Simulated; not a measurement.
# Dielectric response of SrO (001) films, part 3 of 5

Aim: the electronic and static ε of rocksalt SrO (001) from films of several thicknesses in a field.

Plane-wave DFT, PBE, built-in PAW (the session's first sound run).

So far, equivalent conductor thickness p/(ε₀AE) (Å): step 6 (response with the atoms held, 6 atoms, units 3) 6.85; step 9 (ions relaxed) 8.46.

### 10. Relaxing the film, 10 atoms, units 5

This step: plane-wave DFT, PBE, built-in PAW.

System of this step: SrO (001), 5 units. The cell holds 10 atoms: 5 Sr and 5 O. Its edges and angles: a = 3.649 Å, b = 3.649 Å, c = 28.320 Å, α = 90.0°, β = 90.0°, γ = 90.0°. It derives from SrO (rocksalt SrO). Vacuum lies along c.

The next thickness, treated alike, so that differences show the interior and the faces cancel.

Input file input.yaml:

```yaml
crystal:
  lattice:
    - [3.64867099, 0.0, 0.0]
    - [0.0, 3.64867099, 0.0]
    - [0.0, 0.0, 28.32]
  atoms:
    - { symbol: Sr, position: [0.5, 0.5, 0.3177966102] }
    - { symbol: O, position: [0.0, 0.0, 0.3177966102] }
    - { symbol: Sr, position: [0.0, 0.0, 0.4088983051] }
    - { symbol: O, position: [0.5, 0.5, 0.4088983051] }
    - { symbol: Sr, position: [0.5, 0.5, 0.5] }
    - { symbol: O, position: [0.0, 0.0, 0.5] }
    - { symbol: Sr, position: [0.0, 0.0, 0.5911016949] }
    - { symbol: O, position: [0.5, 0.5, 0.5911016949] }
    - { symbol: Sr, position: [0.5, 0.5, 0.6822033898] }
    - { symbol: O, position: [0.0, 0.0, 0.6822033898] }
kpoints:
  mp_grid: { grid: [8, 8, 1] }
hamiltonian:
  xc: pbe
scf:
  occupations: { method: fixed }
  convergence: { dr2_threshold: 1.0e-09 }
efield:
  axis: 3
  dipole_correction: true
  ramp_position: 0.97
  ramp_width: 0.06
relax:
  f_tol: 0.003
  max_steps: 100
output:
  write_potential: true
  write_density: true
  volumetric_format: npy
```

On the command line:

```bash
> dft run input.yaml --threads 8 --pin off --max-ram 12288MiB --backend cpu --events-out ev --progress --plain --runs-dir out
```

Numbers of over 12 decimals in the logs are rounded to 6 here.

The log of the run:

```text
[...]
Crystal: 10 atoms, lattice volume = 377.018 Å³
Basis set: ecut = 420 eV, 7367 PW (Γ), exchange–correlation on 50×50×384 points (8 copies of the dense FFT grid, shifted against one another)
Bands: 50, of which v1, the nominal top of the filled ones, is band 40 counted from 1 (39 counted from 0)
Symmetry: 8 space group operations
k-points: 15 of 64
[...]
- { symbol: Sr, position: [0, 0.0, 0.407809] }
    - { symbol: O, position: [0.500000, 0.500000, 0.407002] }
    - { symbol: Sr, position: [0.500000, 0.500000, 0.500000] }
    - { symbol: O, position: [0, 0.0, 0.500000] }
    - { symbol: Sr, position: [0, 0.0, 0.592191] }
    - { symbol: O, position: [0.500000, 0.500000, 0.592998] }
    - { symbol: Sr, position: [0.500000, 0.500000, 0.682932] }
    - { symbol: O, position: [0, 0.0, 0.680849] }
[key lines of the parts left out:]
SCF converged after 7 iterations
Free energy (F): -20572.314264 eV
Fermi energy:    1.703114 eV
Dipole field:    D = -0.000000 V/Å  (p = -0.000000 e·Å, saw-weighted, corrected)
Work function:   Φ+ = 3.5628 eV   Φ− = 3.5628 eV
```

It took 15 s on 8 threads of Arm Neoverse V2, shared host; peak memory 1 GiB.

Relaxation path:

```
step  energy less that of the first step (eV)  largest force component (eV/Å)
   1                                   0.0000                          0.3518
   2                                   0.2246                          1.1831
   3                                  -0.0299                          0.1181
   4                                  -0.0311                          0.0244
   5                                  -0.0312                          0.0009
```

Relaxation step 2 was tried and not accepted.

The run keeps the 8 symmetry operations that it works with, so distortions that break them were not tested.

The atoms that moved most (Å):

```
atom     dx     dy      dz  length
  O8  0.000  0.000   0.054   0.054
  O4  0.000  0.000  -0.054   0.054
 O10  0.000  0.000  -0.038   0.038
  O2  0.000  0.000   0.038   0.038
 Sr3  0.000  0.000  -0.031   0.031
 Sr7  0.000  0.000   0.031   0.031
 Sr1  0.000  0.000  -0.021   0.021
 Sr9  0.000  0.000   0.021   0.021
```

The relaxation took 5 steps and lowered the energy by 0.031 eV; the largest force on the free atoms ends at 8.6e-4 eV/Å.

The gap is 2.46 eV, with the valence edge 3.56 eV and the conduction edge 1.11 eV under the upper vacuum level.

### 11. Single point on the relaxed film, 10 atoms, units 5

The next thickness, treated alike, so that differences show the interior and the faces cancel.

input.yaml, the sections that differ from step 10:

```yaml
crystal:
  lattice:
    - [3.64867099, 0.0, 0.0]
    - [0.0, 3.64867099, 0.0]
    - [0.0, 0.0, 28.32]
  atoms:
    - { symbol: Sr, position: [0.5, 0.5, 0.3170680222] }
    - { symbol: O, position: [0.0, 0.0, 0.3191512109] }
    - { symbol: Sr, position: [0.0, 0.0, 0.4078089966] }
    - { symbol: O, position: [0.5, 0.5, 0.4070021951] }
    - { symbol: Sr, position: [0.5, 0.5, 0.4999999997] }
    - { symbol: O, position: [0.0, 0.0, 0.5000000003] }
    - { symbol: Sr, position: [0.0, 0.0, 0.5921910033] }
    - { symbol: O, position: [0.5, 0.5, 0.5929978055] }
    - { symbol: Sr, position: [0.5, 0.5, 0.6829319776] }
    - { symbol: O, position: [0.0, 0.0, 0.680848789] }
output:
  eigenvalues: true
  write_potential: true
  write_density: true
  volumetric_format: npy
  elf: true
# kpoints, hamiltonian, scf, efield: as in step 10
# relax: removed
```

The log of the run:

```text
[...]
Crystal: 10 atoms, lattice volume = 377.018 Å³
Basis set: ecut = 420 eV, 7367 PW (Γ)
Bands: 50, of which v1, the nominal top of the filled ones, is band 40 counted from 1 (39 counted from 0)
Symmetry: 8 space group operations
k-points: 15 of 64
[...]
k-point 0: bands = [... 36 lower, 1.6939, 1.6939, 1.7031, 1.7031, 4.1581, 4.2450, 5.0038, 5.3433, ... 6 higher]
  k-point 1: bands = [... 36 lower, 1.3964, 1.4622, 1.5345, 1.5424, 4.3577, 4.4243, 5.4113, 5.5470, ... 6 higher]
  k-point 2: bands = [... 36 lower, 1.0969, 1.1806, 1.1869, 1.3060, 4.8739, 4.9170, 6.0927, 6.4525, ... 6 higher]
  k-point 14: bands = [... 36 lower, 1.4496, 1.5160, 1.5160, 1.5753, 5.1778, 5.1778, 6.0340, 6.0340, ... 6 higher]
[key lines of the parts left out:]
SCF converged after 10 iterations
Free energy (F): -20572.314076 eV
Fermi energy:    1.703094 eV
Dipole field:    D = -0.000000 V/Å  (p = -0.000000 e·Å, saw-weighted, corrected)
Work function:   Φ+ = 3.5628 eV   Φ− = 3.5628 eV
```

The job ended after 4.5 s (8 threads; peak memory 1.1 GiB).

The gap is 2.46 eV, with the valence edge 3.56 eV and the conduction edge 1.11 eV under the upper vacuum level.

### 12. Single point, 10 atoms, units 5, field 0.1 V/Å

input.yaml: that of step 11 with these lines changed.

```diff
@@ -22,3 +22,3 @@
   occupations: { method: fixed }
-  convergence: { dr2_threshold: 1.0e-09 }
+  convergence: { dr2_threshold: 1.0e-10 }
 efield:
@@ -28,4 +28,4 @@
   ramp_width: 0.06
+  amplitude: 0.1
 output:
-  eigenvalues: true
   write_potential: true
@@ -33,2 +33 @@
   volumetric_format: npy
-  elf: true
```

The log of the run:

```text
[...]
Crystal: 10 atoms, lattice volume = 377.018 Å³
Basis set: ecut = 420 eV, 7367 PW (Γ)
Bands: 50, of which v1, the nominal top of the filled ones, is band 40 counted from 1 (39 counted from 0)
Symmetry: 8 space group operations
k-points: 15 of 64
[...]
k-point 0: bands = [... 36 lower, 1.5765, 1.5765, 1.8207, 1.8207, 3.9221, 4.4597, 4.9909, 5.0916, ... 6 higher]
  k-point 1: bands = [... 36 lower, 1.3688, 1.4154, 1.5465, 1.6611, 4.1073, 4.6546, 5.2875, 5.3980, ... 6 higher]
  k-point 2: bands = [... 36 lower, 1.0595, 1.0698, 1.3069, 1.3483, 4.6100, 5.1627, 5.8257, 6.4380, ... 6 higher]
  k-point 14: bands = [... 36 lower, 1.3784, 1.5961, 1.5961, 1.6190, 5.1698, 5.1698, 6.0318, 6.0318, ... 6 higher]
[key lines of the parts left out:]
SCF converged after 15 iterations
Free energy (F): -20572.318013 eV
Fermi energy:    1.820712 eV
Dipole field:    D = 0.037798 V/Å  (p = 0.078753 e·Å, saw-weighted, corrected)
```

It took 5.5 s on 8 threads; peak memory 1 GiB; 42 s of CPU time.

The dipole is 0.0788 e·Å, and the gap on the mesh 2.101 eV.

### 13. Single point, 10 atoms, units 5, field -0.1 V/Å

input.yaml: that of step 12 with these lines changed.

```diff
@@ -28,3 +28,3 @@
   ramp_width: 0.06
-  amplitude: 0.1
+  amplitude: -0.1
 output:
```

The log of the run:

```text
[...]
Crystal: 10 atoms, lattice volume = 377.018 Å³
Basis set: ecut = 420 eV, 7367 PW (Γ)
Bands: 50, of which v1, the nominal top of the filled ones, is band 40 counted from 1 (39 counted from 0)
Symmetry: 8 space group operations
k-points: 15 of 64
[...]
k-point 0: bands = [... 36 lower, 1.5765, 1.5765, 1.8207, 1.8207, 3.9221, 4.4597, 4.9909, 5.0916, ... 6 higher]
  k-point 1: bands = [... 36 lower, 1.3688, 1.4154, 1.5465, 1.6611, 4.1073, 4.6546, 5.2875, 5.3980, ... 6 higher]
  k-point 2: bands = [... 36 lower, 1.0595, 1.0698, 1.3069, 1.3483, 4.6100, 5.1627, 5.8257, 6.4380, ... 6 higher]
  k-point 14: bands = [... 36 lower, 1.3784, 1.5961, 1.5961, 1.6190, 5.1698, 5.1698, 6.0318, 6.0318, ... 6 higher]
[key lines of the parts left out:]
SCF converged after 15 iterations
Free energy (F): -20572.318013 eV
Fermi energy:    1.820712 eV
Dipole field:    D = -0.037798 V/Å  (p = -0.078753 e·Å, saw-weighted, corrected)
```

It took 5.4 s on 8 threads; peak memory 1.1 GiB.

The dipole is -0.0788 e·Å, and the gap on the mesh 2.101 eV.

### 14. Response with the atoms held, 10 atoms, units 5

This step: plane-wave DFT, PBE, built-in PAW; response to a field along the normal, atoms held.

Local field over the applied field, running mean. From the potentials at -0.1 and 0.1 V/Å; running mean over 2.58 Å, taken twice. The local field over applied field by z:

```
z (Å)  local field over applied field
    4                           0.993
    6                           0.873
    8                           0.420
   10                           0.214
   12                           0.250
   14                           0.263
   16                           0.255
   18                           0.217
   20                           0.354
   22                           0.820
   24                           0.988
```

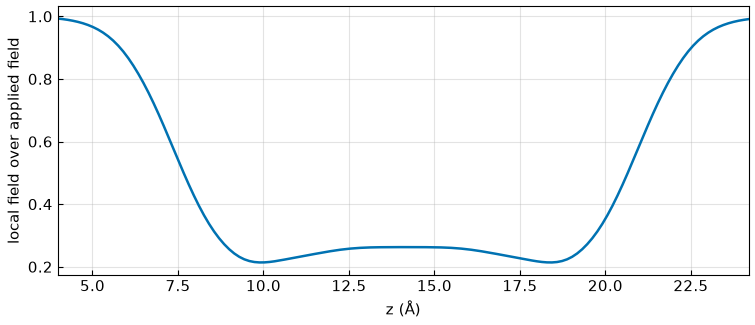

Local field over applied field against z.

The induced dipole is that of a conductor 10.70 Å thick.

### 15. Field on, atoms free, 10 atoms, units 5, field 0.05 V/Å

This step: plane-wave DFT, PBE, built-in PAW.

The same pair of relaxations in the field for this thickness.

input.yaml: that of step 13 with these lines changed.

```diff
@@ -28,3 +28,6 @@
   ramp_width: 0.06
-  amplitude: -0.1
+  amplitude: 0.05
+relax:
+  f_tol: 0.0006
+  max_steps: 70
 output:
```

The log of the run:

```text
[...]
Crystal: 10 atoms, lattice volume = 377.018 Å³
Basis set: ecut = 420 eV, 7367 PW (Γ), exchange–correlation on 50×50×384 points (8 copies of the dense FFT grid, shifted against one another)
Bands: 50, of which v1, the nominal top of the filled ones, is band 40 counted from 1 (39 counted from 0)
Symmetry: 8 space group operations
k-points: 15 of 64
[...]
- { symbol: O, position: [0, 0.0, 0.319070] }
    - { symbol: Sr, position: [0, 0.0, 0.407845] }
    - { symbol: O, position: [0.500000, 0.500000, 0.406941] }
    - { symbol: Sr, position: [0.500000, 0.500000, 0.500062] }
    - { symbol: O, position: [0, 0.0, 0.499933] }
    - { symbol: Sr, position: [0, 0.0, 0.592246] }
    - { symbol: O, position: [0.500000, 0.500000, 0.592961] }
    - { symbol: Sr, position: [0.500000, 0.500000, 0.683017] }
    - { symbol: O, position: [0, 0.0, 0.680795] }
[key lines of the parts left out:]
SCF converged after 5 iterations
Free energy (F): -20572.315497 eV
Fermi energy:    1.707070 eV
Dipole field:    D = 0.023658 V/Å  (p = 0.049292 e·Å, saw-weighted, corrected)
```

Wall time 14 s (8 threads); peak memory 1 GiB.

Hardly anything moved in the relaxation; the energy changed by under 0.2 meV an atom.

The relaxation took 5 steps and lowered the energy by 2.5e-4 eV; the largest force on the free atoms ends at 1.6e-4 eV/Å.

The dipole is 0.0493 e·Å, and the gap on the mesh 2.413 eV.

### 16. Relaxing in the field, 10 atoms, units 5, field -0.05 V/Å

The opposite sign, again from the field-free geometry; the difference of the two cancels what relaxes without a field.

input.yaml: that of step 15 with these lines changed.

```diff
@@ -28,3 +28,3 @@
   ramp_width: 0.06
-  amplitude: 0.05
+  amplitude: -0.05
 relax:
```

The log of the run:

```text
[...]
Crystal: 10 atoms, lattice volume = 377.018 Å³
Basis set: ecut = 420 eV, 7367 PW (Γ), exchange–correlation on 50×50×384 points (8 copies of the dense FFT grid, shifted against one another)
Bands: 50, of which v1, the nominal top of the filled ones, is band 40 counted from 1 (39 counted from 0)
Symmetry: 8 space group operations
k-points: 15 of 64
[...]
- { symbol: O, position: [0, 0.0, 0.319206] }
    - { symbol: Sr, position: [0, 0.0, 0.407753] }
    - { symbol: O, position: [0.500000, 0.500000, 0.407038] }
    - { symbol: Sr, position: [0.500000, 0.500000, 0.499937] }
    - { symbol: O, position: [0, 0.0, 0.500067] }
    - { symbol: Sr, position: [0, 0.0, 0.592155] }
    - { symbol: O, position: [0.500000, 0.500000, 0.593059] }
    - { symbol: Sr, position: [0.500000, 0.500000, 0.682871] }
    - { symbol: O, position: [0, 0.0, 0.680931] }
[key lines of the parts left out:]
SCF converged after 5 iterations
Free energy (F): -20572.315497 eV
Fermi energy:    1.707003 eV
Dipole field:    D = -0.023664 V/Å  (p = -0.049304 e·Å, saw-weighted, corrected)
```

Elapsed: 17 s, on 8 threads; peak memory 1 GiB.

No atom moved by 0.005 Å in the relaxation.

The relaxation took 6 steps and lowered the energy by 2.5e-4 eV; the largest force on the free atoms ends at 2.2e-4 eV/Å.

The dipole is -0.0493 e·Å, and the gap on the mesh 2.413 eV.

### 17. Response with the atoms relaxed, 10 atoms, units 5

This step: plane-wave DFT, PBE, built-in PAW; response to a field along the normal, atoms relaxed.

Local field over the applied field, running mean. From the potentials at -0.05 and 0.05 V/Å; running mean over 2.58 Å, taken twice. Table of local field over applied field by z:

```
z (Å)  local field over applied field
    4                           0.994
    5                           0.974
    6                           0.923
    7                           0.653
    8                           0.273
    9                         -0.0507
   10                         -0.0184
   11                          0.0567
   12                          0.0878
   13                          0.0500
   14                         0.00610
   15                          0.0370
   16                          0.0747
   17                          0.0855
   18                         0.00176
   19                         -0.0583
   20                           0.151
   21                           0.528
   22                           0.880
   23                           0.960
   24                           0.990
```

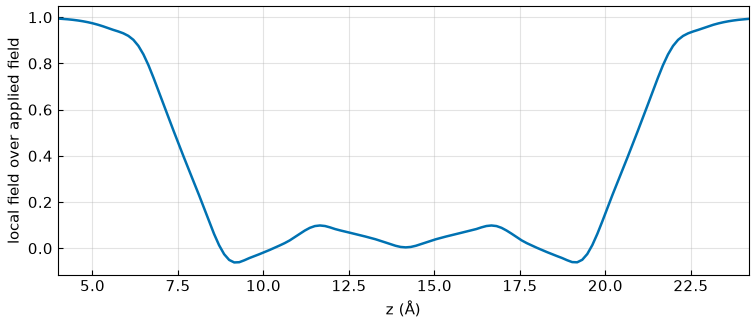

Local field over applied field, plotted against z.

The induced dipole is that of a conductor 13.40 Å thick.

### 18. Relaxation, 16 atoms, units 8

This step: plane-wave DFT, PBE, built-in PAW.

System of this step: SrO (001), 8 units. The cell holds 16 atoms: 8 Sr and 8 O. Cell: a = 3.649 Å, b = 3.649 Å, c = 36.060 Å, α = 90.0°, β = 90.0°, γ = 90.0°. It derives from SrO (rocksalt SrO). Vacuum lies along c.

The next thickness, treated alike, so that differences show the interior and the faces cancel.

Input file input.yaml:

```yaml
crystal:
  lattice:
    - [3.64867099, 0.0, 0.0]
    - [0.0, 3.64867099, 0.0]
    - [0.0, 0.0, 36.06]
  atoms:
    - { symbol: Sr, position: [0.5, 0.5, 0.2495840266] }
    - { symbol: O, position: [0.0, 0.0, 0.2495840266] }
    - { symbol: Sr, position: [0.0, 0.0, 0.3211314476] }
    - { symbol: O, position: [0.5, 0.5, 0.3211314476] }
    - { symbol: Sr, position: [0.5, 0.5, 0.3926788686] }
    - { symbol: O, position: [0.0, 0.0, 0.3926788686] }
    - { symbol: Sr, position: [0.0, 0.0, 0.4642262895] }
    - { symbol: O, position: [0.5, 0.5, 0.4642262895] }
    - { symbol: Sr, position: [0.5, 0.5, 0.5357737105] }
    - { symbol: O, position: [0.0, 0.0, 0.5357737105] }
    - { symbol: Sr, position: [0.0, 0.0, 0.6073211314] }
    - { symbol: O, position: [0.5, 0.5, 0.6073211314] }
    - { symbol: Sr, position: [0.5, 0.5, 0.6788685524] }
    - { symbol: O, position: [0.0, 0.0, 0.6788685524] }
    - { symbol: Sr, position: [0.0, 0.0, 0.7504159734] }
    - { symbol: O, position: [0.5, 0.5, 0.7504159734] }
kpoints:
  mp_grid: { grid: [8, 8, 1] }
hamiltonian:
  xc: pbe
scf:
  occupations: { method: fixed }
  convergence: { dr2_threshold: 1.0e-09 }
efield:
  axis: 3
  dipole_correction: true
  ramp_position: 0.97
  ramp_width: 0.06
relax:
  f_tol: 0.003
  max_steps: 100
output:
  write_potential: true
  write_density: true
  volumetric_format: npy
```

The log of the run:

```text
[...]
Crystal: 16 atoms, lattice volume = 480.060 Å³
Basis set: ecut = 420 eV, 9377 PW (Γ), exchange–correlation on 50×50×486 points (8 copies of the dense FFT grid, shifted against one another)
Bands: 80, of which v1, the nominal top of the filled ones, is band 64 counted from 1 (63 counted from 0)
Symmetry: 8 space group operations
k-points: 15 of 64
[...]
- { symbol: Sr, position: [0.500000, 0.500000, 0.536156] }
    - { symbol: O, position: [0, 0.0, 0.536261] }
    - { symbol: Sr, position: [0, 0.0, 0.608476] }
    - { symbol: O, position: [0.500000, 0.500000, 0.608207] }
    - { symbol: Sr, position: [0.500000, 0.500000, 0.680880] }
    - { symbol: O, position: [0, 0.0, 0.681597] }
    - { symbol: Sr, position: [0, 0.0, 0.752148] }
    - { symbol: O, position: [0.500000, 0.500000, 0.750480] }
[key lines of the parts left out:]
SCF converged after 8 iterations
Free energy (F): -32916.196488 eV
Fermi energy:    3.058124 eV
Dipole field:    D = 0.000000 V/Å  (p = 0.000000 e·Å, saw-weighted, corrected)
Work function:   Φ+ = 3.5633 eV   Φ− = 3.5633 eV
```

It took 35 s on 8 threads; peak memory 1.7 GiB; 4.5 min of CPU time.

Step by step:

```
step  energy less that of the first step (eV)  largest force component (eV/Å)
   1                                   0.0000                          0.3523
   2                                   0.2870                          1.2511
   3                                  -0.0350                          0.1646
   4                                  -0.0384                          0.0185
   5                                  -0.0385                          0.0003
```

Relaxation step 2 was tried and not accepted.

Forces are held to the 8 operations that the run works with; a distortion that breaks them can't arise in this run.

The atoms that moved most (Å):

```
atom     dx     dy      dz  length
 O14  0.000  0.000   0.098   0.098
  O4  0.000  0.000  -0.098   0.098
Sr13  0.000  0.000   0.073   0.073
 Sr3  0.000  0.000  -0.073   0.073
Sr15  0.000  0.000   0.062   0.062
 Sr1  0.000  0.000  -0.062   0.062
Sr11  0.000  0.000   0.042   0.042
 Sr5  0.000  0.000  -0.042   0.042
```

Running mean over 2.58 Å of the planar mean; the ramp of the sawtooth is left out. Electron's electrostatic potential energy less the highest filled level against z:

```
z (Å)  electron's electrostatic potential energy less the highest filled level (eV)
  5.0                                                                          3.56
  7.5                                                                         0.135
 10.0                                                                         -5.88
 12.5                                                                         -5.57
 15.0                                                                         -5.68
 17.5                                                                         -5.70
 20.0                                                                         -5.73
 22.5                                                                         -5.78
 25.0                                                                         -5.71
 27.5                                                                         -5.44
 30.0                                                                          3.49
 32.5                                                                          3.56
```

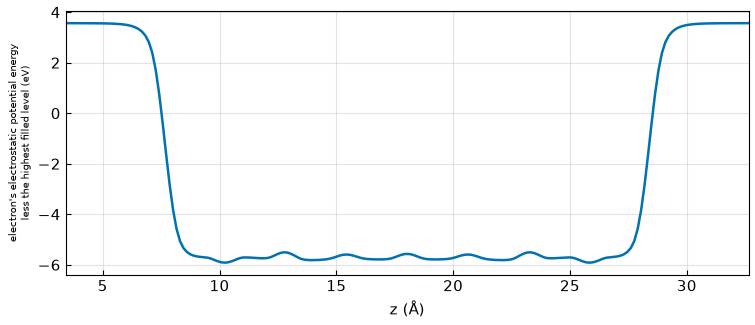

Electron's electrostatic potential energy less the highest filled level against z.

The relaxation took 5 steps and lowered the energy by 0.039 eV; the largest force on the free atoms ends at 3.2e-4 eV/Å.

The gap is 2.49 eV, with the valence edge 3.56 eV and the conduction edge 1.07 eV under the upper vacuum level.

(Continued in part 4 of 5.)

[Logs are printed without paths, hosts, clocks, repeated set-up lines and the standing remarks that a program may print on its own settings, such as how far it seeks lower states.]

[Hosts, paths, dates, database ids (printed as entryN), source tags and the programs' standing remarks are cut or masked in the printed files.]

[Maps of the electrostatic potential energy from the program leave out the sawtooth potential of an applied field or a dipole correction, so their vacuum need not be flat; planar profiles and work functions include it.]
